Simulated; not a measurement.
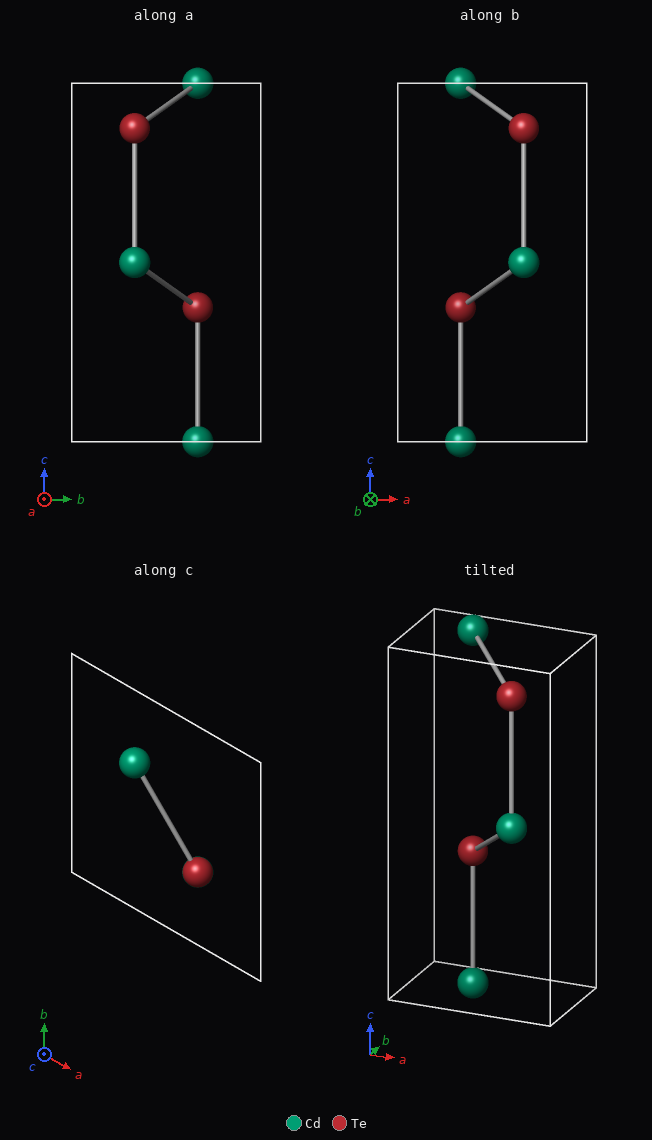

Shown here is a ball-and-stick view of the crystal, taken along the a axis, along the b axis, along the c axis and slightly off an axis. The lines enclose the conventional unit cell; boundary atoms appear with their images.

Lattice parameters: a = 4.634 Å, b = 4.634 Å, c = 7.596 Å, α = 90.00°, β = 90.00°, γ = 120.00°.

Q: Transcribe the picture into a table of Wyckoff sites.

A: Space group P6_3mc (No. 186).
```csv
atom,site,x,y,z
Cd,2b,0.3333,0.6667,0.0003
Te,2b,0.3333,0.6667,0.3747
```

Its origin is a structure type filled with these elements by a generator (whether the compound takes this form wasn't checked). Earlier steps of the study may have refined or changed the cell and positions. A calculation with the program used it as input.

The PBE single point behind this (4 atoms in its input) took 4.3 s (wall time) on 4 threads of Arm Neoverse V2, with a peak memory of 0.43 GiB. The host was shared, so the time is rough. The program was a development build.
